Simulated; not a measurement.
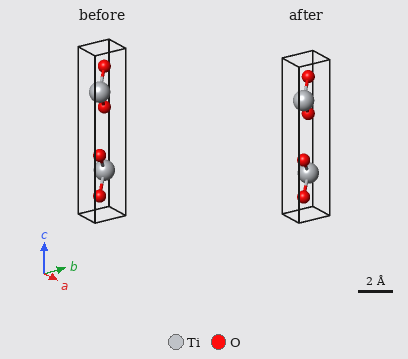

The structure of a crystal of TiO2 (a generated structure, set up in P6_3/mmc) (coarse preliminary run) before (left) and after (right) a relaxation, at one scale.

Style: ball-and-stick. Shown: the cell of the calculation, slightly off an axis.

The calculation used DFT PBE+D3(BJ), scalar-relativistic, plane waves, PAW.

The input:
```yaml
crystal:
  lattice:
    - [2.87694798, 0.0, 0.0]
    - [-1.43847399, 2.49151003, 0.0]
    - [0.0, 0.0, 10.16630457]
  atoms:
    - { symbol: Ti, position: [0.66666667, 0.33333333, 0.75], spin: 1.0 }
    - { symbol: Ti, position: [0.33333333, 0.66666667, 0.25], spin: 1.0 }
    - { symbol: O, position: [0.33333333, 0.66666667, 0.87163477] }
    - { symbol: O, position: [0.33333333, 0.66666667, 0.62836523] }
    - { symbol: O, position: [0.66666667, 0.33333333, 0.12836523] }
    - { symbol: O, position: [0.66666667, 0.33333333, 0.37163477] }
basis:
  ecutwfc: 420
kpoints:
  mp_grid: { grid: [6, 6, 2] }
hamiltonian:
  xc: pbe
  dispersion: d3bj
scf:
  occupations: { method: gaussian, width: 0.1 }
  lower_state_search: "off"
output:
  forces: true
  stress: true
  eigenvalues: true
  populations: true
magnetization:
  spin_polarized: true
relax:
  adjacent_minimum: "off"
  f_tol: 0.04
  max_steps: 70
  cell: { stress_tol: 0.4 }
```

Run as
```bash
dft run input.yaml --threads 1 --pin off --max-ram 2560MiB --backend cpu --events-out ev --progress --plain --runs-dir out
```

What changed between the two?

Answer. The largest moves relative to the cell, 0.030 Å, are those of O3, O4, O5 and O6. O4 goes along +c. Ti stays in place. The volume changes by −7.1 %, with a = b 2.877 → 2.871 Å (−0.2 %), c 10.166 → 9.478 Å (−6.8 %). Among the contacts that change: Ti1–O3 2.071 → 2.002 Å, Ti1–Ti1 2.877 → 2.871 Å. Bond angles that change, for instance: Ti1–O3–Ti1 88.0° → 91.6°. The space group stays P6_3/mmc (No. 194). The energy falls by 117 meV per atom in 4 accepted moves (7 points after the start). Largest force component: 2.8 eV/Å at the start, 0.0066 eV/Å at the end. Pressure: −14.14 GPa at the start and −0.01 GPa at the end. The line search rejected the trial step at point 1 of the run, counted from 0. At 2 points the geometry stayed and the basis and grid were re-selected for the new cell (energy shift of 1.9 meV per atom at most each time). The program noted that the starting moments weren't kept.

The PBE+D3(BJ) cell relaxation behind this (6 atoms in its input) took 77 s (wall time) on one thread of Intel Xeon at 2.5 GHz (Skylake/Cascade Lake), with a peak memory of 0.4 GiB. The host was shared, and the program was a development build.
